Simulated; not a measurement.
Run report: SnSe2, single-point calculation (part 1 of 2)

SnSe2 (3 atoms in the cell), computed with DFT, HSE06, plane waves, PAW, no spin polarisation (unnamed code).

The structure was built on a prototype by a generator. The geometry comes from this level: r2scan-rvv10.

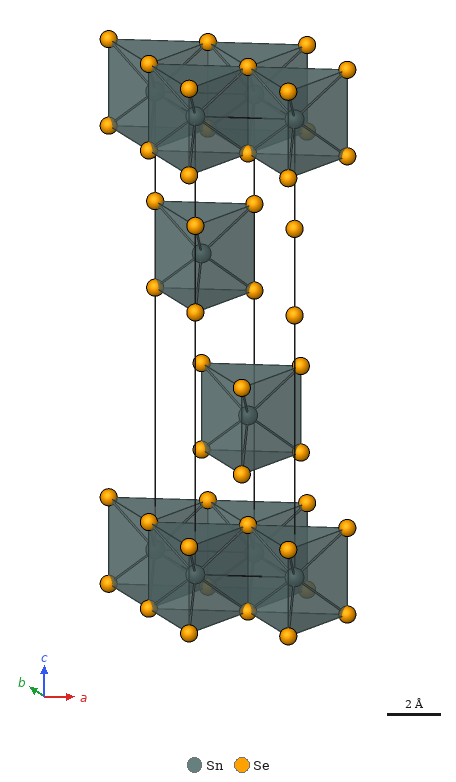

Figure 1. The input geometry (polyhedral view of the cell 3 times as large as that of the calculation, set on its symmetry axes, seen slightly off an axis; polyhedra are completed across the faces of the cell).

Input:
```yaml
crystal:
  lattice:
    - [1.8950115899, 1.0940854516, 6.0269125514]
    - [-1.8950115899, 1.0940854516, 6.0269125514]
    - [0.0, -2.1881709031, 6.0269125514]
  atoms:
    - { symbol: Sn, position: [-0.0002292499, -0.0002292499, -0.0002292499] }
    - { symbol: Se, position: [0.4278746926, 0.4278746926, 0.4278746926] }
    - { symbol: Se, position: [0.239021224, 0.239021224, 0.239021224] }
kpoints:
  mp_grid: { grid: [6, 6, 6] }
hamiltonian:
  xc: hse06
scf:
  occupations: { method: fermi_dirac, width: 0.02 }
  n_extra_bands: 4
output:
  forces: true
  stress: true
  eigenvalues: true
  write_density: true
  write_potential: true
  elf: true
  volumetric_format: npy
```

Hardware: 2 threads of Arm Neoverse V1, 24 GiB of memory available, shared host.

Launched with:
```bash
dft run input.yaml --threads 2 --pin off --max-ram 2211MiB --backend cpu --events-out ev --progress --plain --runs-dir out
```

The program's output:
```
Warning: output.stress: scf.convergence.dr2_threshold = 1e-7 eV (the SCF's general default) is looser than the 3e-10 eV advised for a printed stress (1e-10 eV for each atom of the cell: 3). What an SCF threshold leaves in a stress goes as its square root, and in the free energy as the threshold itself, and one threshold admits the most on a small cell: of the crystals measured, under no hybrid functional and no lock of the moments, on runs that ended without the residual-converged pass, on stresses that held no estimate of that error, the worst erred by over 100 MPa in a component at 1e-7 eV an atom and by under 5 at 1e-10. Set scf.convergence.dr2_threshold to 3e-10 eV or tighter. The threshold is an SCF's pass mark: one that does not reach it within its budget of iterations ends unconverged, or closes short of it on a stop that the run arms, and scf.convergence.dr2_threshold's page says what that costs each kind of run
Warning: output.stress: scf.exx.energy_threshold = 1e-6 eV is looser than the 3e-8 eV advised for a stress under a hybrid functional (1e-8 eV for each atom of the cell: 3). Every SCF of the exchange loop can meet its threshold on dr2 while the loop round them stops early: no threshold on dr2 bounds what that leaves in the stress. Set scf.exx.energy_threshold to 3e-8 eV or tighter. The threshold is the loop's pass mark: a loop that does not reach it within its budget of cycles ends unconverged, and scf.exx.energy_threshold's page has the law
basis.fft_grid_basis auto: the FFT boxes are laid along the combinations [[1, -1, 0], [0, 1, 0], [0, -1, 1]] of the cell's own vectors, 3.790, 6.412 and 3.790 Å long. The dense box has 27×45×27 points. Along the cell's own vectors, as sized, it would have 45×45×45, 2.78 times as many. Of the 6 symmetry operations that the crystal satisfies within crystal.symmetry.tolerance (time reversal apart; of a slab, those that keep its plane) the dense box along the cell's own vectors carries 6, and the one as laid loses 4 of those. basis.fft_grid_basis: typed keeps the cell's own vectors: state it where this run's energies or levels are differenced outside the engine with another run's, or held beside a run that keeps those vectors. Those combinations have planes normal to reciprocal vector 3, as the cell's own vectors have. Each planar average written beside output.write_density, output.write_potential has a row for each plane of the box: 27. The volumetric files lie along those combinations, not along the cell's own vectors: a cube or XSF file states them, and fields.json those of NumPy files.
scf.n_extra_bands = 4 over 23 filled bands (N_el = 46.0): the run solves 27 bands
Engine: dft, aarch64-unknown-linux-gnu
Pseudopotentials: kind: paw
Pseudopotential: Sn, paw, valence charge 14, recommended cutoff 420 eV (normal), Sn.paw
Pseudopotential: Se, paw, valence charge 16, recommended cutoff 420 eV (normal), Se.paw
Functional definition: HSE06
  parameter a = 0.25
  parameter omega = 0.11/bohr
  exchange = pbe_x - a*pbe_x_sr(omega) + a*exact_x_sr(omega)
  correlation = pbe_c
Crystal: 3 atoms, lattice volume = 74.974 Å³
Basis set: ecut = 420 eV, 1467 PW (Γ), FFT grids on a1−a2, a2, −a2+a3, exchange–correlation on 54×90×54 points (8 copies of the dense FFT grid, shifted against one another)
Bands: 27, of which v1, the nominal top of the filled ones, is band 23 counted from 1 (22 counted from 0)
Symmetry: 6 space group operations
Space group: R3m (ITA 160), of the structure as read, at distance tolerance 4.2e-5 Å
k-points: 32 of 216 (time reversal used)
Non-local potential: Sn, projectors of the file, l = 0: 2, l = 1: 2, l = 2: 2, l = 3: 2
Non-local potential: Se, projectors of the file, l = 0: 2, l = 1: 2, l = 2: 3, l = 3: 1
PAW form: soft (Blöchl's): semilocal exchange-correlation on the pseudo side does not see the compensation charge
PAW frozen core: Sn, regenerated for the run's functional, and the local potential with it (the file was generated under x = pbe(κ = 0.804, μ = 0.2195149727645171), c = pbe(β = 0.06672455060314922))
PAW frozen core: Se, regenerated for the run's functional, and the local potential with it (the file was generated under x = pbe(κ = 0.804, μ = 0.2195149727645171), c = pbe(β = 0.06672455060314922))
PAW one-centre angular grid: Sn, 590 points (default); XC on 64 Gauss nodes
PAW one-centre angular grid: Se, 590 points (default); XC on 64 Gauss nodes
Initial density: superposition of atomic densities (neutral atoms: chi_scale 0, normalization atom), corrected by the library's trained network
Initial wavefunctions: pseudopotential atomic-orbital guess
Functional: x = pbe(κ = 0.804, μ = 0.2195149727645171), c = pbe(β = 0.06672455060314922), warm-up for x = pbe(κ = 0.804, μ = 0.2195149727645171) + 0.25 (exact − pbe) at short range (hse, ω = 0.20786987370883472 Å⁻¹), c = pbe(β = 0.06672455060314922); HSE06 as pw.x's `hse` composes it (authors' and Libxc's form: `xc: wpbeh`)
SCF iter   1: F=—  HF=-16962.664307 eV  |F-HF|=—  |Δ(HF+E_count)|=         —  Δρ=2.72e-3  dr2=1.05e-2  ethr=1.77e-3  ⟨swp⟩=6.2  Hψ=3249  notcnv=0
preconditioner: auto → Kerker (q_TF=auto, 2.515 Å⁻¹)  [metal: Δε(μ)=0.020 eV  Ē_g=15.069 eV  σ=0.020 eV  W_gap=0.24  n_scr=22 (ndim 8)  ℏωp=21.9 eV  f_vac=0.025  D(μ)=1.37/eV (n_scr^D=2)]
SCF iter   2: F=—  HF=-16962.664299 eV  |F-HF|=—  |Δ(HF+E_count)|=   8.08e-6  Δρ=1.62e-3  dr2=4.16e-3  ethr=2.29e-5  ⟨swp⟩=3.2  Hψ=1900  notcnv=0
iter 3 solved again at ethr=5.29e-7 eV; its pass at ethr=9.05e-6 eV (dr2=2.43e-4 eV) is discarded
SCF iter   3: F=—  HF=-16962.664297 eV  |F-HF|=—  |Δ(HF+E_count)|=   2.28e-6  Δρ=3.97e-4  dr2=2.33e-4  ethr=5.29e-7  ⟨swp⟩=4.0  Hψ=4322  notcnv=0
SCF iter   4: F=—  HF=-16962.664191 eV  |F-HF|=—  |Δ(HF+E_count)|=   1.06e-4  Δρ=2.33e-4  dr2=1.02e-4  ethr=5.06e-7  ⟨swp⟩=3.0  Hψ=2031  notcnv=0
SCF iter   5: F=—  HF=-16962.664183 eV  |F-HF|=—  |Δ(HF+E_count)|=   8.03e-6  Δρ=8.92e-5  dr2=1.72e-5  ethr=2.21e-7  ⟨swp⟩=3.0  Hψ=1871  notcnv=0
SCF iter   6: F=—  HF=-16962.664183 eV  |F-HF|=—  |Δ(HF+E_count)|=   7.43e-7  Δρ=4.46e-5  dr2=3.90e-6  ethr=3.74e-8  ⟨swp⟩=3.2  Hψ=1824  notcnv=0
SCF iter   7: F=—  HF=-16962.664183 eV  |F-HF|=—  |Δ(HF+E_count)|=   5.73e-7  Δρ=1.37e-5  dr2=1.72e-7  ethr=8.49e-9  ⟨swp⟩=3.5  Hψ=2013  notcnv=0
SCF iter   8: F=—  HF=-16962.664183 eV  |F-HF|=—  |Δ(HF+E_count)|=   8.23e-8  Δρ=7.10e-6  dr2=6.77e-8  ethr=3.73e-10  ⟨swp⟩=4.0  Hψ=2770  notcnv=0
SCF iter   9: F=—  HF=-16962.664183 eV  |F-HF|=—  |Δ(HF+E_count)|=   4.97e-9  Δρ=3.31e-6  dr2=1.29e-8  ethr=1.47e-10  ⟨swp⟩=3.0  Hψ=2012  notcnv=0
SCF iter  10: F=—  HF=-16962.664183 eV  |F-HF|=—  |Δ(HF+E_count)|=   1.60e-8  Δρ=1.36e-6  dr2=2.06e-9  ethr=2.80e-11  ⟨swp⟩=3.2  Hψ=1981  notcnv=0
SCF iter  11: F=-16962.664183 eV  HF=-16962.664183 eV  |F-HF|=4.37e-11  |Δ(HF+E_count)|=  6.98e-10  Δρ=4.46e-7  dr2=2.53e-10  ethr=4.47e-12  ⟨swp⟩=4.0  Hψ=2022  notcnv=0
SCF 1 converged in 11 iterations: F = -16962.664183 eV  dr2 = 2.53e-10
  greatest PAW one-centre occupation: 1.000 electrons in one spin orbital (limit 2), on the Se atom at site 2 (counted from 0), in its partial waves of l = 2
Initial density: handed on by an earlier stage of this run
Initial wavefunctions: those handed on with the density
Functional: x = pbe(κ = 0.804, μ = 0.2195149727645171) + 0.25 (exact − pbe) at short range (hse, ω = 0.20786987370883472 Å⁻¹), c = pbe(β = 0.06672455060314922); HSE06 as pw.x's `hse` composes it (authors' and Libxc's form: `xc: wpbeh`)
Exchange kernel: α = 0.2500, screened, ω = 0.2079 Å⁻¹, Wigner–Seitz truncation, v(0) = 1046.6067 eV·Å³, q-mesh 6×6×6, nearest image of the exchange supercell L = 22.74 Å, pair-density grid 24×45×24, without the augmentation charges, whose exchange is taken in its separable form by FFT convolution over the k-point mesh (the finest that the files' search goes to), smooth part of the exact exchange by density-matrix convolution
Frozen-core exchange: fock
iter 1 solved again at ethr=7.11e-5 eV; its pass at ethr=1.00e-1 eV (dr2=3.27e-2 eV) is discarded
SCF iter   1: F=—  HF=-16969.596540 eV  |F-HF|=—  |Δ(HF+E_count)|=         —  Δρ=6.63e-3  dr2=4.08e-2  ethr=7.11e-5  ⟨swp⟩=4.8  Hψ=4922  notcnv=0
preconditioner: auto → none  [insulator: Δε(μ)=0.072 eV  Ē_g=10.157 eV  σ=0.020 eV  W_gap=0.68  n_scr=22 (ndim 8)  ℏωp=17.2 eV  f_vac=0.026  D(μ)=0.71/eV (n_scr^D=2)]
SCF iter   2: F=—  HF=-16969.583004 eV  |F-HF|=—  |Δ(HF+E_count)|=   1.35e-2  Δρ=3.68e-3  dr2=2.09e-2  ethr=7.11e-5  ⟨swp⟩=4.0  Hψ=2584  notcnv=0
SCF iter   3: F=—  HF=-16969.579069 eV  |F-HF|=—  |Δ(HF+E_count)|=   3.93e-3  Δρ=1.76e-3  dr2=4.85e-3  ethr=3.74e-5  ⟨swp⟩=4.0  Hψ=2167  notcnv=0
SCF iter   4: F=—  HF=-16969.595326 eV  |F-HF|=—  |Δ(HF+E_count)|=   1.63e-2  Δρ=1.84e-3  dr2=2.38e-3  ethr=5.26e-6  ⟨swp⟩=4.0  Hψ=2503  notcnv=0
SCF iter   5: F=—  HF=-16969.594721 eV  |F-HF|=—  |Δ(HF+E_count)|=   6.06e-4  Δρ=6.79e-4  dr2=3.54e-4  ethr=4.86e-6  ⟨swp⟩=2.9  Hψ=1726  notcnv=0
SCF iter   6: F=—  HF=-16969.595146 eV  |F-HF|=—  |Δ(HF+E_count)|=   4.26e-4  Δρ=3.72e-4  dr2=1.21e-4  ethr=5.29e-7  ⟨swp⟩=4.0  Hψ=2047  notcnv=0
SCF iter   7: F=—  HF=-16969.595122 eV  |F-HF|=—  |Δ(HF+E_count)|=   2.45e-5  Δρ=6.01e-5  dr2=8.16e-6  ethr=1.90e-7  ⟨swp⟩=3.0  Hψ=1800  notcnv=0
SCF iter   8: F=-16969.595145 eV  HF=-16969.595148 eV  |F-HF|=2.66e-6  |Δ(HF+E_count)|=   2.59e-5  Δρ=6.67e-5  dr2=4.55e-6  ethr=5.57e-9  ⟨swp⟩=4.0  Hψ=3017  notcnv=0
SCF 2 stopped early in 8 iterations: F = -16969.595145 eV  dr2 = 4.55e-6
  Residual-converged pass: ⟨swp⟩=3.0  Hψ=2024  notcnv=0  max |occ|·‖R‖ = 6.2e-6 eV (tolerance 6.7e-6 eV)  dr2=4.55e-6  dr2_onsite=3.39e-7  max |Δocc| = 2.3e-10
hybrid outer 1: dexx = +2.049e-2 eV, tail = 2.68e-4 eV
Exchange kernel: α = 0.2500, screened, ω = 0.2079 Å⁻¹, Wigner–Seitz truncation, v(0) = 1046.6067 eV·Å³, q-mesh 6×6×6, nearest image of the exchange supercell L = 22.74 Å, pair-density grid 24×45×24, without the augmentation charges, whose exchange is taken in its separable form by FFT convolution over the k-point mesh (the finest that the files' search goes to), smooth part of the exact exchange by density-matrix convolution
Frozen-core exchange: fock
SCF iter   1: F=—  HF=-16969.595410 eV  |F-HF|=—  |Δ(HF+E_count)|=         —  Δρ=5.70e-5  dr2=2.46e-6  ethr=2.91e-6  ⟨swp⟩=2.1  Hψ=1733  notcnv=0
preconditioner: auto → Kerker (q_TF=auto, 2.515 Å⁻¹)  [metal: Δε(μ)=0.035 eV  Ē_g=10.138 eV  σ=0.020 eV  W_gap=0.40  n_scr=22 (ndim 8)  ℏωp=17.2 eV  f_vac=0.027  D(μ)=1.13/eV (n_scr^D=2)]
SCF iter   2: F=—  HF=-16969.595414 eV  |F-HF|=—  |Δ(HF+E_count)|=   3.60e-6  Δρ=3.56e-5  dr2=9.68e-7  ethr=4.51e-9  ⟨swp⟩=4.0  Hψ=3047  notcnv=0
SCF iter   3: F=—  HF=-16969.595414 eV  |F-HF|=—  |Δ(HF+E_count)|=   2.59e-7  Δρ=8.88e-6  dr2=4.74e-7  ethr=1.28e-9  ⟨swp⟩=3.0  Hψ=2303  notcnv=0
SCF iter   4: F=—  HF=-16969.595415 eV  |F-HF|=—  |Δ(HF+E_count)|=   1.37e-6  Δρ=7.87e-6  dr2=8.95e-8  ethr=1.19e-10  ⟨swp⟩=4.0  Hψ=3151  notcnv=0
SCF iter   5: F=—  HF=-16969.595415 eV  |F-HF|=—  |Δ(HF+E_count)|=   6.58e-9  Δρ=5.21e-6  dr2=3.12e-8  ethr=1.19e-10  ⟨swp⟩=3.0  Hψ=1727  notcnv=0
SCF iter   6: F=—  HF=-16969.595415 eV  |F-HF|=—  |Δ(HF+E_count)|=   1.40e-8  Δρ=2.37e-6  dr2=4.13e-9  ethr=6.60e-11  ⟨swp⟩=3.1  Hψ=2190  notcnv=0
SCF iter   7: F=-16969.595415 eV  HF=-16969.595415 eV  |F-HF|=3.75e-10  |Δ(HF+E_count)|=  3.42e-10  Δρ=7.39e-7  dr2=8.64e-10  ethr=8.52e-12  ⟨swp⟩=3.2  Hψ=2375  notcnv=0
SCF 3 converged in 7 iterations: F = -16969.595415 eV  dr2 = 8.64e-10
  Residual-converged pass: ⟨swp⟩=3.2  Hψ=2038  notcnv=0  max |occ|·‖R‖ = 2.6e-7 eV (tolerance 2.7e-7 eV)  dr2=8.72e-10  dr2_onsite=4.57e-11  max |Δocc| = 2.9e-12
hybrid outer 2: dexx = +1.422e-6 eV, tail = 5.80e-8 eV, Δε = 3.39e-3 eV (about 1.30e-4 eV left of the loop's levels), ΔF = 2.04e-2 eV/Å (tail 3.62e-3)
Exchange kernel: α = 0.2500, screened, ω = 0.2079 Å⁻¹, Wigner–Seitz truncation, v(0) = 1046.6067 eV·Å³, q-mesh 6×6×6, nearest image of the exchange supercell L = 22.74 Å, pair-density grid 24×45×24, without the augmentation charges, whose exchange is taken in its separable form by FFT convolution over the k-point mesh (the finest that the files' search goes to), smooth part of the exact exchange by density-matrix convolution
Frozen-core exchange: fock
SCF iter   1: F=—  HF=-16969.595415 eV  |F-HF|=—  |Δ(HF+E_count)|=         —  Δρ=1.21e-6  dr2=1.38e-9  ethr=6.31e-10  ⟨swp⟩=4.5  Hψ=1923  notcnv=0
preconditioner: auto → Kerker (q_TF=auto, 2.515 Å⁻¹)  [metal: Δε(μ)=0.034 eV  Ē_g=10.138 eV  σ=0.020 eV  W_gap=0.39  n_scr=22 (ndim 8)  ℏωp=17.2 eV  f_vac=0.027  D(μ)=1.14/eV (n_scr^D=2)]
SCF iter   2: F=-16969.595415 eV  HF=-16969.595415 eV  |F-HF|=4.87e-10  |Δ(HF+E_count)|=   3.84e-9  Δρ=1.21e-6  dr2=1.21e-9  ethr=2.56e-12  ⟨swp⟩=4.0  Hψ=2918  notcnv=0
SCF 4 converged in 2 iterations: F = -16969.595415 eV  dr2 = 1.21e-9
  Residual-converged pass: ⟨swp⟩=3.0  Hψ=1718  notcnv=0  max |occ|·‖R‖ = 2.7e-7 eV (tolerance 2.7e-7 eV)  dr2=1.21e-9  dr2_onsite=4.59e-11  max |Δocc| = 2.7e-13
```

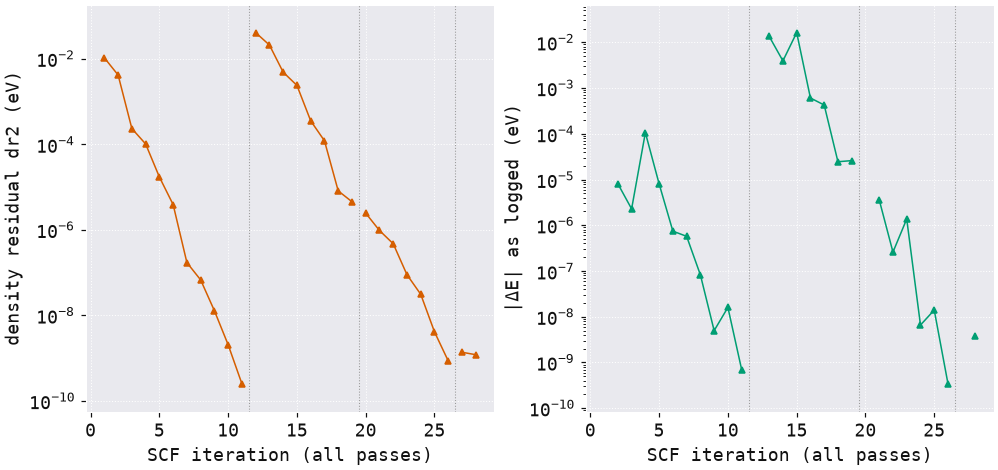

Figure 2. Convergence of the self-consistent field: density residual dr2 and size of the energy change against the SCF iteration. The run starts with a semilocal functional; after that each stretch between dotted lines is one SCF of the hybrid functional between two exact rebuilds of the exchange operator by the outer loop. Early passes are stopped at a loose threshold. The passes take 11, 8, 7 and 2 iterations.

Time and hardware: the HSE06 single point behind this (3 atoms in its input) took 2.6 min of wall time on 2 threads of Arm Neoverse V1. The machine was shared with other jobs. The unnamed code was a development build.
